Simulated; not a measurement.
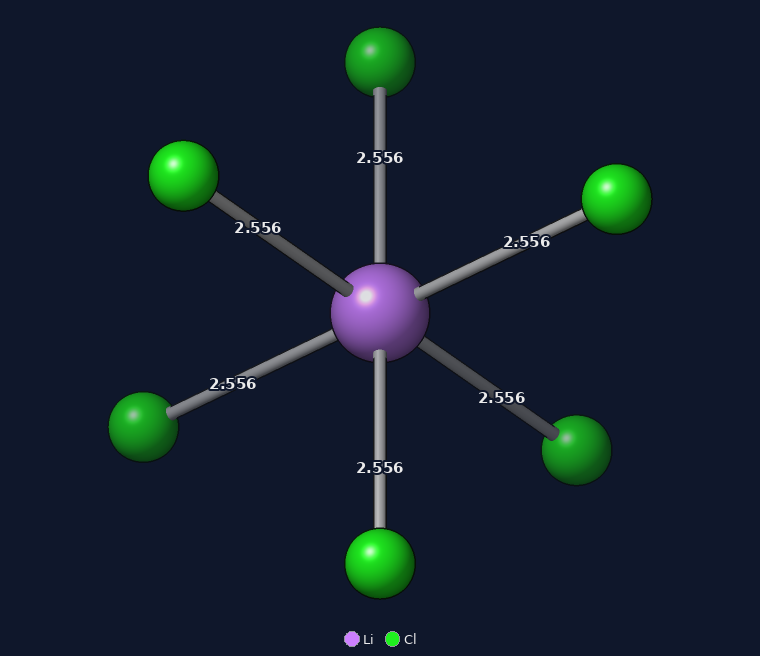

The surroundings of site Li1 (at 0.000, 0.000, 0.000) in LiCl in space group Fm-3m, with bond lengths in Å.

Origin of the cell: the input geometry of an electronic-structure calculation (not necessarily at equilibrium); the starting structure was generated, so it need not be a known form of this composition.

```xyz
8
Lattice="5.1121 0.0000 0.0000 0.0000 5.1121 0.0000 0.0000 0.0000 5.1121" Properties=species:S:1:pos:R:3 pbc="T T T"
Li    0.0000    0.0000    0.0000
Cl    2.5560    0.0000    0.0000
Li    0.0000    2.5560    2.5560
Cl    2.5560    2.5560    2.5560
Li    2.5560    0.0000    2.5560
Cl    0.0000    0.0000    2.5560
Li    2.5560    2.5560    0.0000
Cl    0.0000    2.5560    0.0000
```

Bond valence s = exp((R0 − d)/b), R0 fitted to published crystal structures with b = 0.37 Å; R0 in Å: Li+–Cl 1.904.

**Calculate the bond-valence sum of Li1 from the bonds drawn.**

6 × 0.172 = 1.03 v.u., against a formal valence of 1: a close match.

**And over the whole structure?**

```json
{"site": "Li1", "x, y, z": "0.000, 0.000, 0.000", "formal valence": "+1", "bond-valence sum": "1.04", "difference": "0.04"}
{"site": "Cl1", "x, y, z": "0.500, 0.000, 0.000", "formal valence": "−1", "bond-valence sum": "1.04", "difference": "0.04"}
```

These sums include all anions within 5 Å. The global instability index (root mean square of the differences over all atoms) is 0.04 v.u.: little strain. The cell was not relaxed for this table, and a volume that is off by a few per cent shifts all sums together.

Run time: the HSE06 single point behind this (2 atoms in its input) needed 18 s on 4 threads (processor not recorded). Command: `dft run input.yaml --threads 4 --pin off --max-ram 3686MiB --backend cpu --events-out ev --progress --plain --runs-dir out`. The program was a development build.
